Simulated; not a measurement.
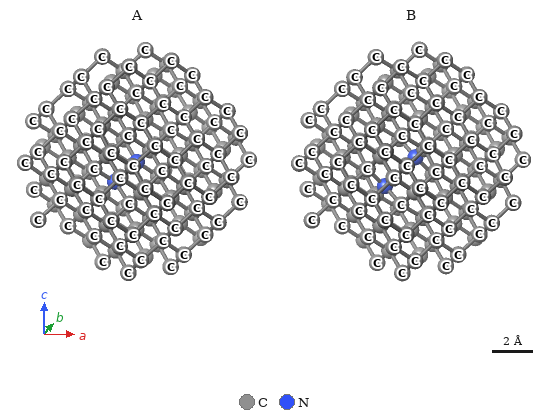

Two geometries of a defect cell of composition C$_{62}$N$_{2}$, drawn at one scale. One is the start of a relaxation, the other its converged end. The picture is a ball-and-stick view of the atoms within 5.8 Å of the atom that moves most (axes of the cell of the calculation (origin shifted)), seen slightly off an axis.

Method: DFT, PBEsol, PAW, plane waves. Set-up: plane-wave cutoff 420 eV; k-point mesh 1 × 1 × 1; mesh shifted by (0.25, 0.25, 0.25); no spin polarisation; atoms relaxed in a fixed cell; force threshold 0.03 eV/Å; at most 80 steps.

### Which of the two is the end point?

Structure B is the relaxed one. Over 6 accepted moves (7 points after the start) the energy falls by 6.875 eV per cell of the calculation. The largest force component goes from 4.4 to 0.0049 eV/Å. 1 step only repeated the SCF at the same geometry. An N atom moves most: 0.34 Å along [1 1 1]. Largest moves by element: N 0.34 Å, C 0.13 Å. The cell stays as it was. Near-neighbour distances that change, for instance: N–N 1.532 → 2.196 Å, C–N 1.603 → 1.438 Å, C–N 1.575 → 1.437 Å, C–C 1.452 → 1.554 Å. Near contacts open: N–N (1.53 → 2.20 Å). Bond angles that change, for instance: C–C–N 110.8° → 101.8°, C–N–C 109.1° → 117.1°, C–C–N 109.6° → 101.9°. The run took 22 s on 12 threads of AMD EPYC 7R43 64-Core Processor, peak memory 0.81 GiB.

Limits of the set-up: the periodic images lie only 7.1 Å apart, so the values are limited by the cell's size.
